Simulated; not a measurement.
## BP: a failed or faulty run and its cure

System: BP (Pm-3m, 2 atoms in the cell).
Method of run 1: DFT, PBE, plane waves, PAW.

The structure was built on a prototype by a generator. The geometry comes from this level: r2SCAN. Text and figures count atoms from 1; the logs count them from 0 in places.

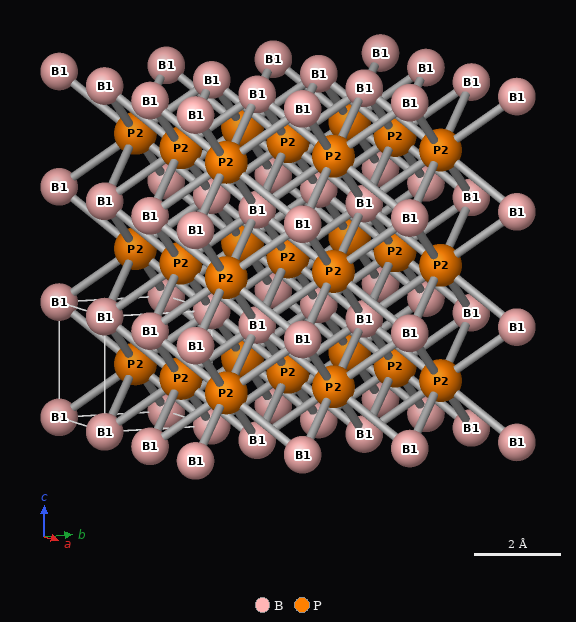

**Figure 1.** The structure (ball-and-stick view of the cell of the calculation, repeated 3 × 3 × 3, seen slightly off an axis; atoms are numbered from 1 in the order of the input). Near neighbours in the crystal (not all of them lie inside the picture): B has 8 P at 2.35 Å; P has 8 B at 2.35 Å.

The input, run 1:
```yaml
crystal:
  lattice:
    - [2.7080526412, 0.0, 0.0]
    - [0.0, 2.7080526412, 0.0]
    - [0.0, 0.0, 2.7080526412]
  atoms:
    - { symbol: B, position: [0.0, 0.0, 0.0] }
    - { symbol: P, position: [0.5, 0.5, 0.5] }
kpoints:
  mp_grid: { grid: [6, 6, 6] }
hamiltonian:
  xc: pbe
scf:
  occupations: { method: fermi_dirac, width: 0.02 }
  n_extra_bands: 4
  max_iter: 91
output:
  forces: true
  stress: true
  eigenvalues: true
basis:
  ecutwfc: 0
```

Launched with:
```bash
dft run input.yaml --threads 4 --pin off --max-ram 3686MiB --backend cpu --events-out ev --progress --plain --runs-dir out
```

Hardware: 4 threads of Arm Neoverse N1, 16 GiB of memory available, shared host.

Output (run 1):
```
Error: invalid value for `basis.ecutwfc`: must be finite and > 0; got 0 eV
```

Q: Diagnose this run and give a change of the input that cures it.

A: Some settings of this run were drawn to be unusual or wrong. The program refused the input: “invalid value for `basis.ecutwfc`: must be finite and > 0; got 0 eV”

A run of the same system that converges differs from this input as follows (lines with − go, lines with + come):
```diff
-  max_iter: 91
-basis:
-  ecutwfc: 0
```

Output, shortened to warnings, some set-up lines, iterations and results (run 2):
```
Basis set: ecut = 420 eV, 389 PW (Γ), exchange–correlation on 40×40×40 points (8 copies of the dense FFT grid, shifted against one another)
Symmetry: 48 space group operations
k-points: 20 of 216
Initial density: superposition of atomic densities (neutral atoms: chi_scale 0, normalization atom), corrected by the library's trained network
[...]
SCF iter   1: F=—  HF=-908.732755 eV  |F-HF|=—  |Δ(HF+E_count)|=         —  Δρ=6.19e-3  dr2=1.09e-2  ethr=1.77e-3  ⟨swp⟩=5.8  Hψ=1280  notcnv=0
SCF iter   2: F=—  HF=-908.730800 eV  |F-HF|=—  |Δ(HF+E_count)|=   1.95e-3  Δρ=2.43e-3  dr2=1.40e-3  ethr=1.36e-4  ⟨swp⟩=1.1  Hψ=321  notcnv=0
SCF iter   3: F=—  HF=-908.730566 eV  |F-HF|=—  |Δ(HF+E_count)|=   2.34e-4  Δρ=4.14e-4  dr2=2.53e-5  ethr=1.75e-5  ⟨swp⟩=1.3  Hψ=164  notcnv=0  defer=4
SCF iter   4: F=—  HF=-908.730572 eV  |F-HF|=—  |Δ(HF+E_count)|=   6.47e-6  Δρ=2.76e-5  dr2=1.02e-7  ethr=3.16e-7  ⟨swp⟩=1.7  Hψ=196  notcnv=0  defer=4
SCF iter   5: F=-908.730572 eV  HF=-908.730572 eV  |F-HF|=4.91e-9  |Δ(HF+E_count)|=   5.14e-8  Δρ=5.31e-6  dr2=7.25e-9  ethr=1.28e-9  ⟨swp⟩=2.1  Hψ=225  notcnv=0  defer=4
SCF iter   6: F=-908.730572 eV  HF=-908.730572 eV  |F-HF|=1.09e-10  |Δ(HF+E_count)|=   1.00e-9  Δρ=6.86e-7  dr2=1.43e-10  ethr=9.06e-11  ⟨swp⟩=2.4  Hψ=521  notcnv=0
SCF 1 converged in 6 iterations: F = -908.730572 eV  dr2 = 1.43e-10
SCF converged after 6 iterations
Free energy (F): -908.730572 eV
Harris-Foulkes:  -908.730572 eV  (|F-HF|=1.09e-10)
Internal energy: -908.727635 eV  (E = F + TS)
E sigma→0 (E₀):  -908.729104 eV
Entropy (-TS):   -0.002937 eV (-1.468 meV/atom)
Fermi energy:    12.462526 eV
--- Per-component energies (eV) ---
  E_band       = 46.125800
  E_kinetic    = 115.694205
  E_local      = -11.593645  (includes V_loc(G=0)·N_el)
  E_nonlocal   = 46.426425
  E_hartree    = 2.258389
  E_xc         = -93.574680
  E_vxc        = -99.083880  (∫ρ·V_xc dr)
  E_paw        = -647.498758  (= ΣΔE_a)
  E_vpaw       = -9.834092  (= ΣTr[D̂ρ^β])
  E_aug_tail   = 0.000001  (compensation charges beyond the density's cutoff)
  E_ewald      = -320.439571
  E_smearing   = -0.002937  (= −TS)
  E_closure    = -0.000000  (closes the sum)
  Σ components = -908.730572   (vs F -908.730572, Δ=0.00e0)
--- Forces (eV/Å), atoms counted from 1 ---
  atom   1  B     -0.00000000    -0.00000000     0.00000000
  atom   2  P      0.00000000     0.00000000    -0.00000000
  max |Σ_I F_I| component: 4.77e-31 eV/Å
--- Stress (GPa, compression-positive) ---
        4.133061       0.000000       0.000000
        0.000000       4.133061       0.000000
        0.000000       0.000000       4.133061
  P = ⅓ Tr σ = 4.1331 GPa (41.331 kbar)
```

The two runs side by side:

| quantity | run 1 | run 2 |
| --- | --- | --- |
| outcome | refused | converged |
| free energy per atom (eV) | – | −454.3653 |
| gap on the mesh (eV) | – | 0.00 |
| pressure (GPa) | – | 4.13 |
| volume per atom (Å³) | – | 9.93 |
| largest force (eV/Å) | – | 0.000 |
| SCF iterations | – | 6 |
| irreducible k-points | – | 20 |
| plane waves at Γ | – | 389 |
